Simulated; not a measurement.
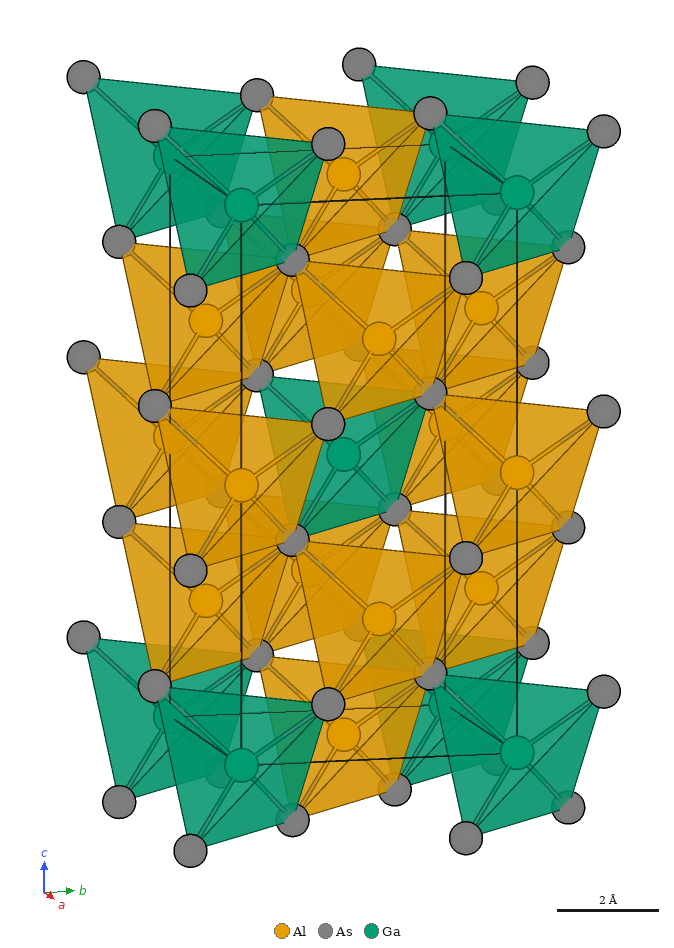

The image is a polyhedral drawing of a crystal, viewed slightly off an axis. The edges of the conventional unit cell are marked. Some atoms of the next cells are drawn as well.

Al3GaAs4, space group I-42m (No. 121), a = 5.68 Å, b = 5.68 Å, c = 11.35 Å, α = 90.00°, β = 90.00°, γ = 90.00°.

Method used: difference of finished runs, DFT, HSE06, plane waves, PAW. It ran with a kinetic-energy cutoff of 420 eV.

Does it come out as a metal, or with a gap?

A semiconductor at this level, with a gap of 2.09 eV.

Provenance: a structure type filled with these elements by a generator (whether the compound takes this form wasn't checked). Earlier steps of the study, as a rule a relaxation of our own, may have changed the cell and positions, so they can lie some per cent off the listed ones. It was run through an electronic-structure code as a DFT input.
